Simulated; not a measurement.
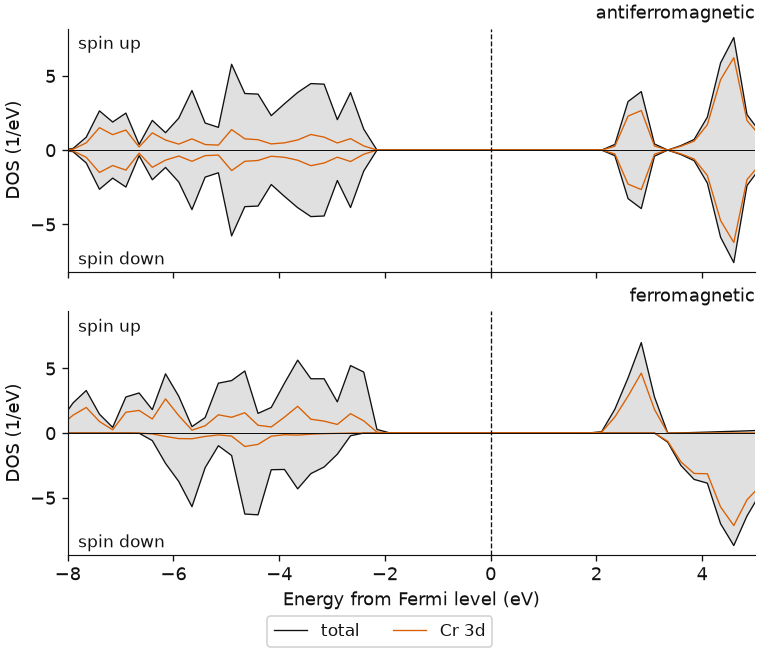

Spin-resolved densities of states of NaCrO2, space group R-3m (No. 166), 8 atoms in the cell, a structure borrowed from another compound, in two magnetic states on the same cell (spin down negative; each from its own Fermi level). Method: DFT with r2SCAN, PAW plane waves, Ueff = 4.92 eV on Cr d; intersite V = 0.96 eV between Cr d and O p, spin-polarised, 4×6×6 k mesh, 500 eV cutoff.

Question: How does the magnetic order change the electronic structure?

Answer: Antiferromagnetic: net moment 0.0 μB, local moments 6.3 μB in all, gap 4.68 eV; ferromagnetic: net moment 6.0 μB, local moments 6.3 μB in all, gap 4.27 eV.

Question: Which of these states is lowest in energy?

Answer: The two lowest lie within 2 meV an atom, the antiferromagnetic one lower, which is too close to call at this level.

The structure was built from a prototype or by substitution, so it need not be a known phase. The atoms aren't at rest in this cell (largest force 0.8 eV/Å), so the relaxed material can differ.

Time and hardware: of two timed runs behind this (inputs of 8 atoms), the shorter took 94 s of wall time and the longer 1.8 min, on one thread (processor not recorded). The program was a development build.
